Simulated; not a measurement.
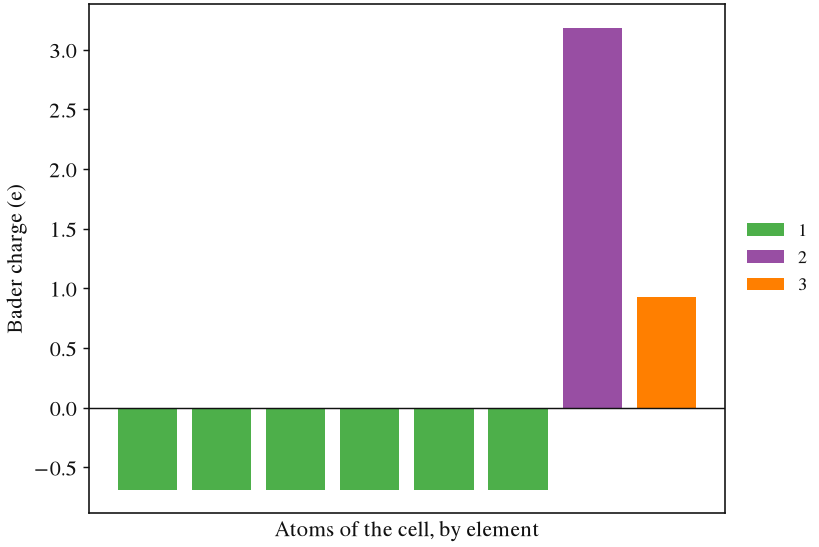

Bader charges of the atoms (positive: electrons lost).

System: LiTaF$_{6}$, space group P312, 8 atoms in the cell; a = 5.13 Å, b = 5.13 Å, c = 4.80 Å, α = 90.00°, β = 90.00°, γ = 120.00°.

DFT PBE, scalar-relativistic, plane waves, PAW, no spin polarisation, 6×6×6 k mesh.

Question: Which number is which element?

Answer: 1 is F; 2 is Ta; 3 is Li. The Bader charges are Ta +3.19 e, Li +0.93 e and F −0.69 e.

The structure is an invented one, so it need not be a known or stable phase. Spin-orbit coupling is left out, which matters for Ta.

Cost: the PBE single point behind this (8 atoms in its input) took 40 s on 4 threads of Arm Neoverse V2, with a peak memory of 0.71 GiB. The host was shared with other jobs. The program was a development build.
